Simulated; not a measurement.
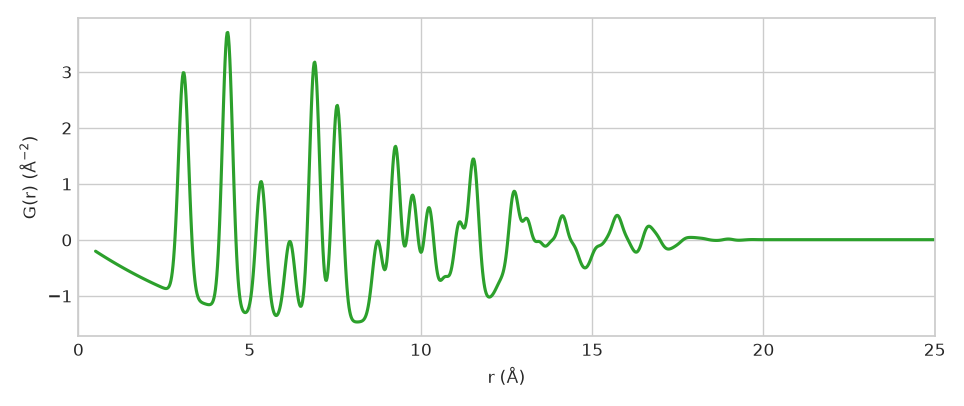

Simulated X-ray pair distribution function, G(r) = R(r)/r − 4πρ₀r, summed over the atomic distances of the structure with each pair weighted by the product of the atomic numbers (X-ray weights at Q = 0); every distance is a Gaussian of σ = 0.15 Å, for spherical particles of Sn with the bulk structure: the bulk G(r) is multiplied by the envelope of a sphere of diameter D, 1 − 3r/2D + r³/2D³, with no surface relaxation. The number density is 0.034 atoms per Å³. Basis of the simulation: the geometry relaxed with DFT PBE, scalar-relativistic, plane waves, PAW; the starting structure was generated, so it need not be a known form of this composition.

Estimate the particle diameter.

Answer. About 20 Å (2.0 nm): the signal vanishes at r = D, fading from view somewhat earlier.

Roughly how many atoms does one particle hold?

Answer. About 140 (number density 0.034 Å⁻³ times πD³/6).

Timing: the PBE cell relaxation behind this took 12 s (wall time) on one thread (processor not recorded). The program was a development build.
